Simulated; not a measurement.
```yaml
crystal:
  lattice:
    - [4.43503, 0.00000, 0.00000]
    - [-2.21751, 3.84085, 0.00000]
    - [0.00000, 0.00000, 13.50317]
  atoms:
    - { symbol: Al, position: [0.00000, 0.00000, 0.00000] }
    - { symbol: Al, position: [0.66667, 0.33333, 0.33333] }
    - { symbol: Al, position: [0.33333, 0.66667, 0.66667] }
    - { symbol: Al, position: [0.33333, 0.66667, 0.16667] }
    - { symbol: Al, position: [0.00000, 0.00000, 0.50000] }
    - { symbol: Al, position: [0.66667, 0.33333, 0.83333] }
    - { symbol: B, position: [0.00000, 0.00000, 0.25000] }
    - { symbol: B, position: [0.66667, 0.33333, 0.58333] }
    - { symbol: B, position: [0.33333, 0.66667, 0.91667] }
    - { symbol: B, position: [0.66667, 0.33333, 0.08333] }
    - { symbol: B, position: [0.33333, 0.66667, 0.41667] }
    - { symbol: B, position: [0.00000, 0.00000, 0.75000] }
    - { symbol: O, position: [0.31000, 0.00000, 0.25000] }
    - { symbol: O, position: [0.97666, 0.33333, 0.58333] }
    - { symbol: O, position: [0.64333, 0.66667, 0.91667] }
    - { symbol: O, position: [0.00000, 0.31000, 0.25000] }
    - { symbol: O, position: [0.66667, 0.64333, 0.58333] }
    - { symbol: O, position: [0.33333, 0.97666, 0.91667] }
    - { symbol: O, position: [0.69000, 0.69000, 0.25000] }
    - { symbol: O, position: [0.35667, 0.02334, 0.58333] }
    - { symbol: O, position: [0.02334, 0.35667, 0.91667] }
    - { symbol: O, position: [0.35667, 0.33333, 0.08333] }
    - { symbol: O, position: [0.02334, 0.66667, 0.41667] }
    - { symbol: O, position: [0.69000, 0.00000, 0.75000] }
    - { symbol: O, position: [0.66667, 0.02334, 0.08333] }
    - { symbol: O, position: [0.33333, 0.35667, 0.41667] }
    - { symbol: O, position: [0.00000, 0.69000, 0.75000] }
    - { symbol: O, position: [0.97666, 0.64333, 0.08333] }
    - { symbol: O, position: [0.64333, 0.97666, 0.41667] }
    - { symbol: O, position: [0.31000, 0.31000, 0.75000] }
```

Space group R-3c; a generated structure, not necessarily the stable one; changed on purpose from its base cell (volume × 0.94, shape and atoms relaxed); computed pressure about 14 GPa in this cell.

Level of theory: DFT PBE, scalar-relativistic, plane waves, PAW.

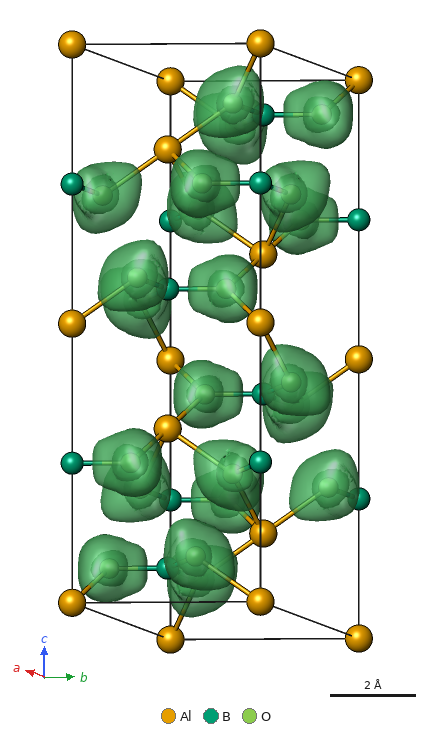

AlBO3. Isosurface of the electron localisation function at 0.75 (green), seen at an oblique angle. Core shells and regions of very low density are left out. Sticks mark near contacts.

Core electrons are frozen (PAW), and the valence fields are smoothed inside the atomic spheres.

**Describe the localisation domains.**

The ELF exceeds this value in 18 regions on O in which the atom's valence shell and bonds are merged, counted in one cell of 30 atoms. Any copies at cell faces, edges or corners count once.

Values along the shortest contacts:
B–O (1.37 Å): the ELF peaks at about 0.90 between the atoms; a shared but strongly polarised pair. Al–O (1.90 Å): the ELF peaks at about 0.90 in the valence shell of O, 0.7 Å from its nucleus, and is about 0.85 at the midpoint.

**Metal or insulator at this level of theory?**

It is gapped, with a Kohn–Sham gap of 6.0 eV on the k-point mesh (the band edges may lie off the mesh, which would make the gap smaller).

Time and hardware: the PBE fixed-volume relaxation behind this (10 atoms in its input) needed 28 s on one thread of Arm Neoverse V1, with a peak memory of 0.38 GiB. The command was `dft run input.yaml --threads 1 --pin off --max-ram 2560MiB --backend cpu --events-out ev --progress --plain --runs-dir out`. The host was shared, and the program was a development build.
